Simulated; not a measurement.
**Run report: SnPbO$_{3}$, band-structure calculation**

- system: SnPbO$_{3}$ (5 atoms in the cell)
- method: DFT, r2SCAN, plane waves, PAW, no spin polarisation

The structure was built on a prototype by a generator; it need not be a known phase. The geometry comes from this level: r2SCAN (a point of a series of strains). It belongs to a series of runs on one base structure; here: hydrostatic strain -1.5%.

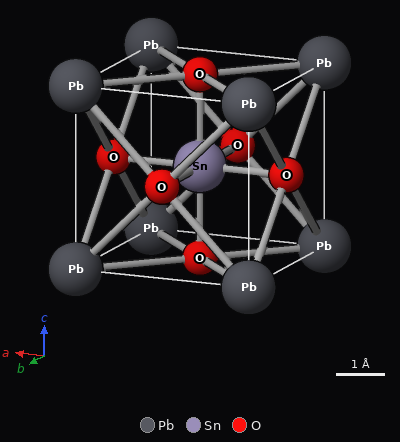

**Figure 1.** The structure as given in the input (ball-and-stick view of the cell of the calculation, seen at an oblique angle). An atom can appear more than once, as a periodic image.

Input file:
```yaml
crystal:
  lattice:
    - [4.0144267929, 0.0, 0.0]
    - [0.0, 4.0144267929, 0.0]
    - [0.0, 0.0, 4.0144267929]
  atoms:
    - { symbol: Pb, position: [0.0, 0.0, 0.0] }
    - { symbol: Sn, position: [0.5, 0.5, 0.5] }
    - { symbol: O, position: [0.5, 0.5, 0.0] }
    - { symbol: O, position: [0.5, 0.0, 0.5] }
    - { symbol: O, position: [0.0, 0.5, 0.5] }
kpoints:
  mp_grid: { grid: [6, 6, 6] }
  band_path:
    path:
      - [0.0, 0.0, 0.0]
      - [0.0, 0.5, 0.0]
      - [0.5, 0.5, 0.0]
      - [0.5, 0.5, 0.5]
      - [0.0, 0.5, 0.5]
    npoints: 1
hamiltonian:
  xc: r2scan
scf:
  occupations: { method: fixed }
  n_extra_bands: 5
output:
  forces: true
  stress: true
  eigenvalues: true
  write_density: true
  write_potential: true
  elf: true
  volumetric_format: npy
```

Launch command:
```bash
dft run input.yaml --threads 4 --pin off --max-ram 4608MiB --backend cpu --events-out ev --progress --plain --runs-dir out
```

Log:
```
scf.n_extra_bands = 5 over 23 filled bands (N_el = 46.0): the run solves 28 bands
Engine: dft, aarch64-unknown-linux-gnu
Pseudopotentials: kind: paw
Pseudopotential: Pb, paw, valence charge 14, recommended cutoff 500 eV (meta_gga), Pb.paw
Pseudopotential: Sn, paw, valence charge 14, recommended cutoff 500 eV (meta_gga), Sn.paw
Pseudopotential: O, paw, valence charge 6, recommended cutoff 500 eV (meta_gga), O.paw
Functional definition: r2SCAN
  parameter k0 = 0.174
  parameter k1 = 0.065
  parameter a1 = 4.9479
  exchange = r2scan_x(k0 = k0, k1 = k1, a1 = a1)
  correlation = r2scan_c
Crystal: 5 atoms, lattice volume = 64.695 Å³
Basis set: ecut = 500 eV, 1647 PW (Γ), exchange–correlation on 120×120×120 points (64 copies of the dense FFT grid, shifted against one another)
Bands: 28, of which v1, the nominal top of the filled ones, is band 23 counted from 1 (22 counted from 0)
Symmetry: 48 space group operations
Space group: Pm-3m (ITA 221), of the structure as read, at distance tolerance 4.0e-5 Å
k-points: 20 of 216
Non-local potential: Pb, projectors of the file, l = 0: 2, l = 1: 2, l = 2: 2, l = 3: 2
Non-local potential: Sn, projectors of the file, l = 0: 2, l = 1: 2, l = 2: 2, l = 3: 2
Non-local potential: O, projectors of the file, l = 0: 2, l = 1: 2, l = 2: 1
PAW form: soft (Blöchl's): semilocal exchange-correlation on the pseudo side does not see the compensation charge
PAW frozen core: Pb, regenerated for the run's functional (the file was generated under x = pbe(κ = 0.804, μ = 0.2195149727645171), c = pbe(β = 0.06672455060314922))
PAW frozen core: Sn, regenerated for the run's functional (the file was generated under x = pbe(κ = 0.804, μ = 0.2195149727645171), c = pbe(β = 0.06672455060314922))
PAW frozen core: O, regenerated for the run's functional (the file was generated under x = pbe(κ = 0.804, μ = 0.2195149727645171), c = pbe(β = 0.06672455060314922))
PAW one-centre angular grid: Pb, 590 points (default); XC on 160 Gauss nodes
PAW one-centre angular grid: Sn, 590 points (default); XC on 249 of its mesh's 2787 points in the sphere
PAW one-centre angular grid: O, 302 points (default); XC on 160 Gauss nodes
Initial density: superposition of atomic densities (neutral atoms: chi_scale 0, normalization atom), corrected by the library's trained network
Initial wavefunctions: pseudopotential atomic-orbital guess
Functional: x = r2scan, c = r2scan; τ floored in thin density (d = 2e-4 eV/Å³)
SCF iter   1: F=—  HF=-19664.997197 eV  |F-HF|=—  |Δ(HF+E_count)|=         —  Δρ=1.12e-2  dr2=7.10e-2  dr2_τ=2.11e-1  ethr=1.77e-3  ⟨swp⟩=5.0  Hψ=2264  notcnv=0  defer=50
preconditioner: auto → Resta (q_TF=auto, 2.578 Å⁻¹)  ε∞=3.8  [insulator: Δε(μ)=2.869 eV  Ē_g=18.777 eV  n_scr=18 (ndim 8)  ℏωp=31.3 eV  f_vac=0.000  ε∞_Penn≈3.8]
SCF iter   2: F=—  HF=-19665.080129 eV  |F-HF|=—  |Δ(HF+E_count)|=   8.29e-2  Δρ=6.02e-3  dr2=1.37e-2  dr2_τ=1.27e-3  ethr=1.54e-4  ⟨swp⟩=2.0  Hψ=1128  notcnv=0  defer=51
SCF iter   3: F=—  HF=-19665.079061 eV  |F-HF|=—  |Δ(HF+E_count)|=   1.07e-3  Δρ=1.49e-3  dr2=6.91e-4  dr2_τ=8.43e-5  ethr=2.98e-5  ⟨swp⟩=3.0  Hψ=904  notcnv=0  defer=53
SCF iter   4: F=—  HF=-19665.079135 eV  |F-HF|=—  |Δ(HF+E_count)|=   7.35e-5  Δρ=2.16e-4  dr2=1.62e-5  dr2_τ=2.50e-6  ethr=1.50e-6  ⟨swp⟩=2.0  Hψ=778  notcnv=0  defer=54
SCF iter   5: F=—  HF=-19665.079155 eV  |F-HF|=—  |Δ(HF+E_count)|=   2.01e-5  Δρ=3.86e-5  dr2=4.44e-7  dr2_τ=6.43e-8  ethr=3.53e-8  ⟨swp⟩=2.0  Hψ=891  notcnv=0  defer=37
SCF iter   6: F=-19665.079155 eV  HF=-19665.079155 eV  |F-HF|=1.79e-8  |Δ(HF+E_count)|=   4.05e-7  Δρ=7.34e-6  dr2=3.22e-8  dr2_τ=1.66e-9  ethr=2.17e-10  ⟨swp⟩=16.1  Hψ=4896  notcnv=0
SCF 1 converged in 6 iterations: F = -19665.079155 eV  dr2 = 3.22e-8
  greatest PAW one-centre occupation: 0.996 electrons in one spin orbital (limit 2), on the Sn atom at site 1 (counted from 0), in its partial waves of l = 2
```

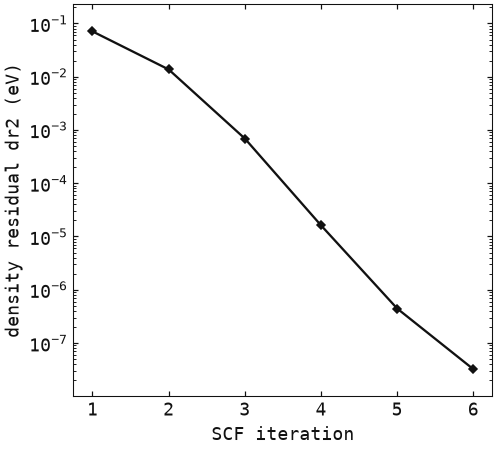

**Figure 2.** Convergence of the self-consistent field: density residual dr2 against the SCF iteration. The residual falls at every step.

```
NSCF: frozen V_eff on 5 k-points
SCF converged after 6 iterations
Free energy (F): -19665.079155 eV
Harris-Foulkes:  -19665.079155 eV  (|F-HF|=1.79e-8)
Internal energy: -19665.079155 eV  (E = F + TS)
E sigma→0 (E₀):  -19665.079155 eV
Fermi energy:    10.461264 eV
--- Per-component energies (eV) ---
  E_band       = -41.432774
  E_kinetic    = 1010.044641
  E_local      = -2461.826747  (includes V_loc(G=0)·N_el)
  E_nonlocal   = 464.940809
  E_hartree    = 1153.727403
  E_xc         = -803.043350
  E_vxc        = -565.918149  (∫ρ·V_xc dr)
  E_paw        = -15083.471916  (= ΣΔE_a)
  E_vpaw       = -832.844214  (= ΣTr[D̂ρ^β])
  E_aug_tail   = 0.003074  (compensation charges beyond the density's cutoff)
  E_vtau       = 36.718646  (kinetic-family band-sum trace: ∫τ·v_τ [+ j·A + Jᵃ·Aᵃ] dr)
  E_ewald      = -3947.058069
  E_core_change = 1.605000  (= ΣΔE_core)
  E_smearing   = -0.000000  (= −TS)
  E_closure    = 0.000000  (closes the sum)
  Σ components = -19665.079155   (vs F -19665.079155, Δ=0.00e0)
--- Forces (eV/Å), atoms counted from 1 ---
  atom   1  Pb    -0.00000000    -0.00000000     0.00000000
  atom   2  Sn     0.00000000    -0.00000000    -0.00000000
  atom   3  O      0.00000000    -0.00000000    -0.00000000
  atom   4  O     -0.00000000    -0.00000000     0.00000000
  atom   5  O      0.00000000     0.00000000     0.00000000
  max |Σ_I F_I| component: 1.28e-28 eV/Å
--- Stress (GPa, compression-positive) ---
        8.636417       0.000000       0.000000
        0.000000       8.636417       0.000000
       -0.000000       0.000000       8.636417
  P = ⅓ Tr σ = 8.6364 GPa (86.364 kbar)
--- Band table (eV; the first three rows and the last of 20) ---
  k-point 0: bands = ["-10.8968", "-10.8968", "-9.5990", "-9.5990", "-9.5990", "-8.9889", "-5.6013", "-5.6013", "-5.3183", "-5.3183", "-5.3183", "-4.7161", "-4.7161", "4.7890", "5.0140", "5.0140", "5.0140", "9.0624", "9.0624", "9.0624", "9.2651", "9.2651", "9.2651", "13.3102", "18.4777", "18.4777", "18.4777", "21.1831"]
  k-point 1: bands = ["-10.8940", "-10.7921", "-9.6053", "-9.6053", "-9.5985", "-8.8574", "-5.7470", "-5.5618", "-5.3291", "-5.3291", "-5.3184", "-4.9906", "-4.7638", "4.1637", "5.1527", "5.1527", "5.6989", "8.9928", "8.9928", "9.1439", "9.2065", "9.2726", "9.2726", "14.1158", "17.1196", "18.1320", "18.1320", "21.5917"]
  k-point 2: bands = ["-10.8885", "-10.5818", "-9.6178", "-9.6178", "-9.5975", "-8.4089", "-6.5129", "-5.4642", "-5.3507", "-5.3507", "-5.3188", "-5.2196", "-4.8781", "3.7235", "5.4649", "5.4649", "6.0451", "8.7340", "8.7340", "9.0940", "9.3732", "9.3732", "9.8002", "14.8193", "16.3081", "17.5356", "17.5356", "22.5623"]
  k-point 19: bands = ["-9.9607", "-9.9607", "-9.6522", "-9.6522", "-9.6522", "-7.4906", "-7.4906", "-7.4906", "-5.2820", "-5.2820", "-5.1380", "-5.1380", "-5.1380", "1.3238", "5.0972", "6.4287", "6.4287", "6.4287", "9.9049", "9.9049", "10.4232", "10.4232", "10.4232", "17.6929", "17.6929", "17.6929", "19.0727", "19.0727"]
```

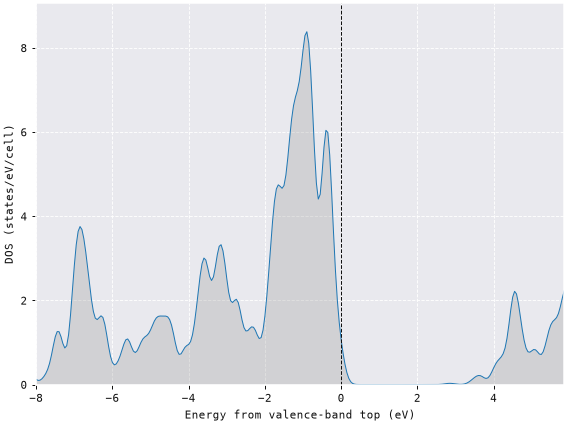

**Figure 3.** Density of states (the curve is built from the levels of the k mesh with Gaussians 0.3 eV wide, which also blur the band edges), with energies from the valence-band top. There is a gap of 2.85 eV on the k-point mesh. Small ripples come from the finite k-point mesh.

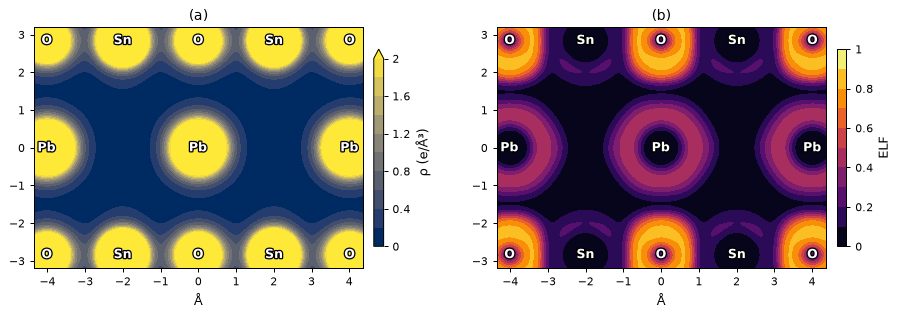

**Figure 4.** (a) valence electron density; (b) ELF on the (101) plane of the conventional cell. The section cuts through Pb, Sn and O sites. Sn–O (2.01 Å): the density is about 0.72 e/Å³ at the midpoint; the ELF is about 0.20 at the midpoint. Away from the nuclei the density in this plane falls to 0.04 e/Å³ at its lowest. The fields are those of the smooth PAW valence density.

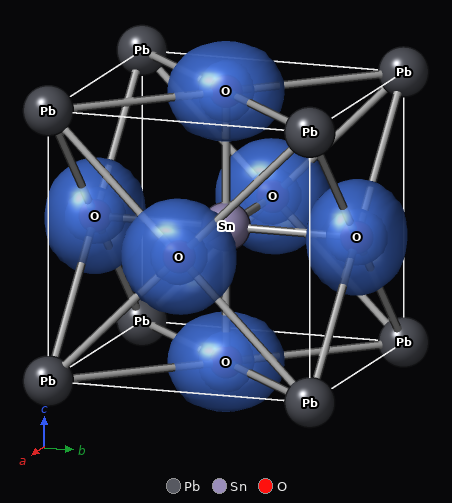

**Figure 5.** Isosurface of the electron localisation function at 0.75 (blue), seen slightly off an axis. Only the valence region is drawn (cores and ρ < 0.01 e/Å³ removed). Sticks mark near contacts. The outline is the cell set on symmetry axes. Along the contacts the grid gives the following. Sn–O (2.01 Å): the ELF is about 0.20 at the midpoint.

Results in brief:

- outcome: converged
- space group (tolerance 0.01 Å): Pm-3m (221)
- electrons treated: 46
- free energy: −19665.0792 eV
- Fermi energy: 10.461 eV
- gap on the k-point mesh: 2.85 eV
- pressure: 8.64 GPa
- largest force (length of the vector): under 0.001 eV/Å
- hardware: 4 threads of Arm Neoverse V1, 24 GiB of memory available, shared host
- wall time: 2.3 s (CPU time 8 s)
- peak memory: 0.51 GiB

Spin–orbit coupling is left out, which matters for Pb. The cell is under a pressure of 8.6 GPa at this level, so it is not at its equilibrium volume.
